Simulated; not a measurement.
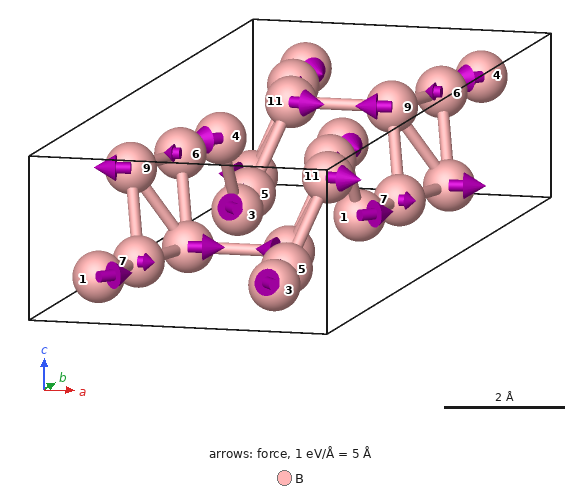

Starting geometry of solid B (a generated structure, set up in Cmcm) with the computed forces as purple arrows. Style: ball-and-stick. Shown: the conventional cell (2 times the calculation's cell), slightly off an axis. Lengths and directions refer to the drawn axes.

Method: DFT PBE, scalar-relativistic, plane waves, PAW.

The input:
```yaml
crystal:
  lattice:
    - [2.5840295429, -7.0110036465, 0.0]
    - [2.5840295429, 7.0110036465, 0.0]
    - [0.0, 0.0, 2.784003567]
  atoms:
    - { symbol: B, position: [0.1667416831, 0.2431242462, 0.25] }
    - { symbol: B, position: [0.2431242462, 0.1667416831, 0.75] }
    - { symbol: B, position: [0.7568757538, 0.8332583169, 0.25] }
    - { symbol: B, position: [0.8332583169, 0.7568757538, 0.75] }
    - { symbol: B, position: [0.5939856248, 0.9032816358, 0.25] }
    - { symbol: B, position: [0.9032816358, 0.5939856248, 0.75] }
    - { symbol: B, position: [0.0967183642, 0.4060143752, 0.25] }
    - { symbol: B, position: [0.4060143752, 0.0967183642, 0.75] }
    - { symbol: B, position: [0.939350912, 0.3988312929, 0.75] }
    - { symbol: B, position: [0.3988312929, 0.939350912, 0.25] }
    - { symbol: B, position: [0.6011687071, 0.060649088, 0.75] }
    - { symbol: B, position: [0.060649088, 0.6011687071, 0.25] }
basis:
  ecutwfc: 420
kpoints:
  mp_grid: { grid: [8, 8, 14] }
hamiltonian:
  xc: pbe
scf:
  occupations: { method: gaussian, width: 0.1 }
output:
  forces: true
  stress: true
  eigenvalues: true
relax:
  adjacent_minimum: "off"
  f_tol: 0.01
  max_steps: 80
  cell: { stress_tol: 0.05 }
```

Command:
```bash
dft run input.yaml --threads 1 --pin off --max-ram 2560MiB --backend cpu --events-out ev --progress --plain --runs-dir out
```

Question: Is this structure relaxed? If not, where do the atoms go?

Answer: It isn't relaxed: the largest force vector, on B atoms, is 0.14 eV/Å. The final displacements follow the starting forces only in part (cosine between the two patterns 0.50). The largest moves relative to the cell, 0.090 Å, are those of B5, B6, B7 and B8. B6 goes along −a. Cell: a 5.168 → 5.084 Å (−1.6 %), b 14.022 → 14.011 Å (−0.1 %), c 2.784 → 2.783 Å (0.0 %). Volume −1.7 %. Near-neighbour distances that change, for instance: B10–B12 1.748 → 1.736 Å, B1–B2 1.756 → 1.762 Å, B10–B11 1.720 → 1.725 Å. Bond angles that change, for instance: B2–B8–B11 174.1° → 178.5°, B5–B10–B12 104.2° → 100.5°, B8–B10–B12 103.7° → 106.2°. The space group stays Cmcm (No. 63). Over 9 accepted moves (13 points after the start) the energy falls by 21.9 meV per cell of the calculation. The largest force component goes from 0.12 to 0.0015 eV/Å. Pressure: 0.11 GPa at the start and 0.00 GPa at the end. The line search rejected the trial steps at points 4, 7 of the run, counted from 0. The SCF was repeated twice at an unchanged geometry on a basis and grid sized afresh for the cell, which shifted the energy by 2.8 meV per cell of the calculation at most. The run took 6.8 min on 1 thread of Arm Neoverse V1, on a shared host, peak memory 0.65 GiB.
